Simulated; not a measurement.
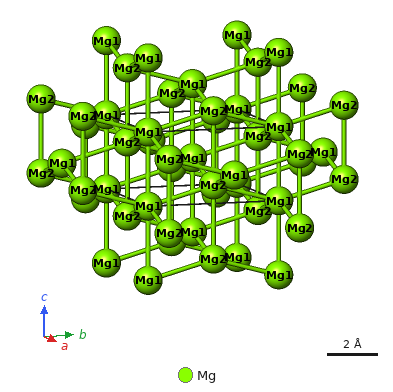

Solid Mg (built on the beta-tin_141 type), before the relaxation. The picture is a ball-and-stick view of the conventional cell (2 times the calculation's cell), seen slightly off an axis. Lengths and directions refer to the drawn axes.

Case: beta-tin type (I4_1/amd, No. 141).

Computed with DFT PBEsol, scalar-relativistic, plane waves, PAW.

Input
```yaml
crystal:
  lattice:
    - [-2.7622123588, 2.7622123588, 1.5068378307]
    - [2.7622123588, -2.7622123588, 1.5068378307]
    - [2.7622123588, 2.7622123588, -1.5068378307]
  atoms:
    - { symbol: Mg, position: [0.0, 0.0, 0.0] }
    - { symbol: Mg, position: [0.75, 0.25, 0.5] }
basis:
  ecutwfc: 420
kpoints:
  mp_grid: { grid: [20, 20, 20] }
hamiltonian:
  xc: pbesol
scf:
  occupations: { method: gaussian, width: 0.1 }
output:
  forces: true
  stress: true
  eigenvalues: true
relax:
  adjacent_minimum: "off"
  f_tol: 0.01
  max_steps: 80
  cell: { stress_tol: 0.05 }
```

Q: What does the optimiser find from here?

A: Over 3 accepted moves (4 points after the start) the energy falls by 23.6 meV per atom. All forces vanish by symmetry, so only the cell relaxes. The pressure goes from 2.84 to 0.01 GPa. At 1 point the geometry stayed and the basis and grid were re-selected for the new cell (energy shift of 0.1 meV per atom at most each time). The atoms keep their places relative to the cell (all moves are under 0.005 Å). The volume changes by +9.3 %, with a = b 5.524 → 5.775 Å (+4.5 %), c unchanged at 3.014 Å. Among the contacts that change: Mg1–Mg2 2.863 → 2.984 Å. The space group stays I4_1/amd (No. 141).

Final geometry:

```xyz
2
Lattice="-2.8877 2.8877 1.5072 2.8877 -2.8877 1.5072 2.8877 2.8877 -1.5072" Properties=species:S:1:pos:R:3 pbc="T T T"
Mg    0.0000    0.0000    3.0143
Mg    0.0000    2.8877    0.7536
```

The end point in the same view:

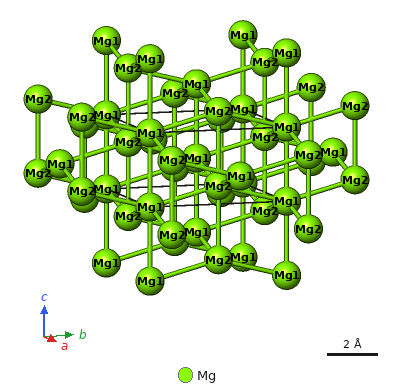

The PBEsol cell relaxation behind this (2 atoms in its input) took 87 s (wall time) on one thread (processor not recorded). The program was a development build.
